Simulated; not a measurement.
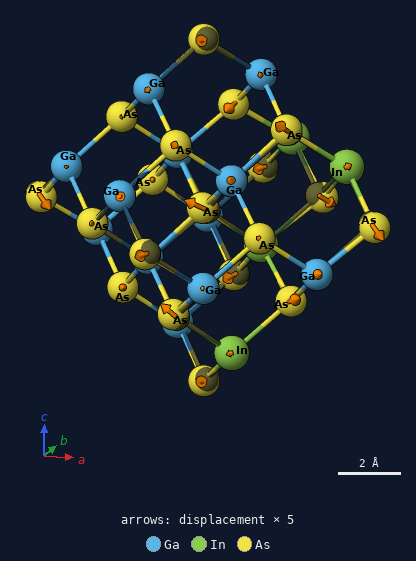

A relaxation of solid Ga₂₆In₆As₃₂ (a generated structure, set up in P1). The starting structure is drawn faded, the final one solid; orange arrows show the displacements, magnified 5 times.

A ball-and-stick model of the atoms within 5.8 Å of the atom that moves most (axes of the cell of the calculation (origin shifted)), seen slightly off an axis.

The calculation used DFT, PBEsol, PAW, plane waves. Settings: plane-wave cutoff 420 eV; k-point mesh 1 × 1 × 1; mesh shifted by (0.5, 0.5, 0.5); no spin polarisation; cell relaxed at fixed shape; force threshold 0.03 eV/Å; at most 80 steps.

Which element moves most?

Arsenic: up to 0.19 Å, against 0.10 Å for gallium.

What did the optimiser do to the structure, and how much energy did it gain?

The energy falls by 41.0 meV per atom in 4 geometry steps. Largest force component: 1.9 eV/Å at the start, 0.0066 eV/Å at the end. The pressure goes from 1.00 to 0.00 GPa. An As atom moves most relative to the cell: 0.19 Å roughly along [−1 −1 1]. Largest moves by element: As 0.19 Å, Ga 0.10 Å, In 0.08 Å. The volume changes by +0.4 %, with a = b = c 11.482 → 11.496 Å (+0.1 %). Near-neighbour distances that change, for instance: As–In 2.456 → 2.626 Å, As–In 2.439 → 2.588 Å, As–In 2.472 → 2.615 Å, As–In 2.478 → 2.599 Å. Bond angles that change, for instance: As–In–As 109.8° → 104.4°, Ga–As–In 110.8° → 106.3°, As–Ga–As 111.8° → 107.3°. The space group stays P1 (No. 1).

The run behind this (64 atoms in its input) needed 7.8 s of wall time on one NVIDIA GB300 GPU, with 8 threads of Arm Neoverse V2. The host was shared, so the time is rough. The program was a development build.
